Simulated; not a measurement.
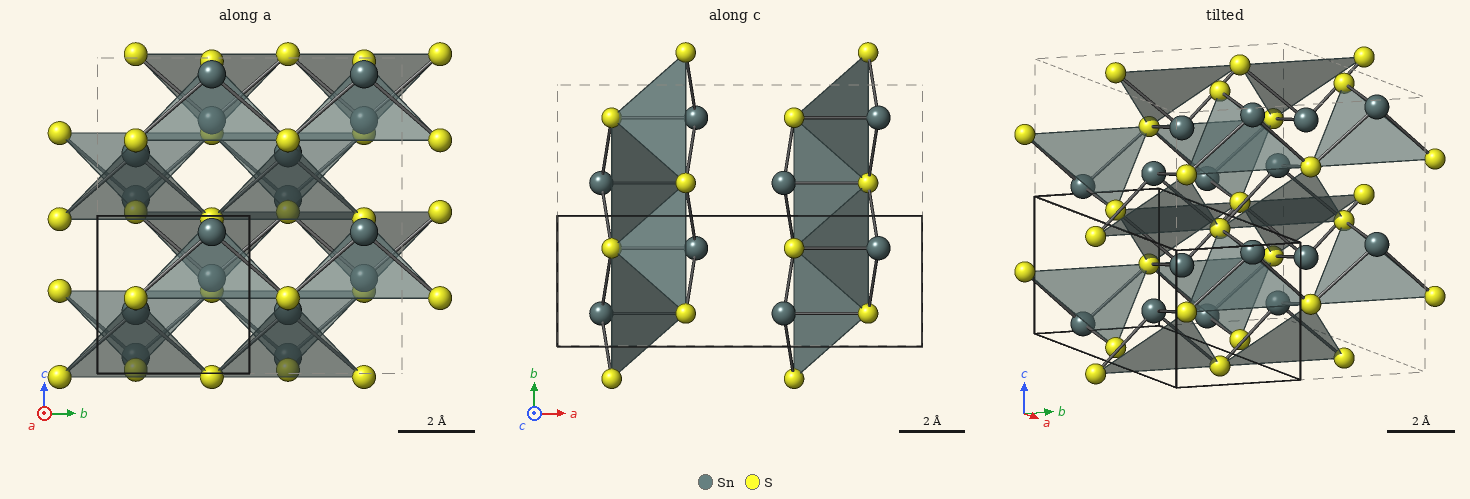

Polyhedral model, viewed along the a axis, along the c axis and slightly off an axis. Solid lines give the conventional unit cell, repeated here 1×2×2 times. A few atoms beyond the faces are included. Cell: a = 11.320 Å, b = 4.050 Å, c = 4.200 Å, α = 90.00°, β = 90.00°, γ = 90.00°.

The structure is one of SnS. It is primitive orthorhombic, space group Pnma (No. 62). Cell content 4 Sn, 4 S; Z = 4. Numbers of contacts at bonding distance: Sn 3 and S 3.

It goes back to a structure as deposited in the Crystallography Open Database. The cell was then strained or its atoms displaced on purpose. The atoms were relaxed in a fixed cell with the program, DFT, PBE, plane-wave PAW, scalar-relativistic.

The run behind this (8 atoms in its input) took 2.4 min of wall time on one thread of Intel Xeon Platinum 8488C (Sapphire Rapids), with a peak memory of 1.1 GiB. The host was shared with other jobs. The program was a development build.
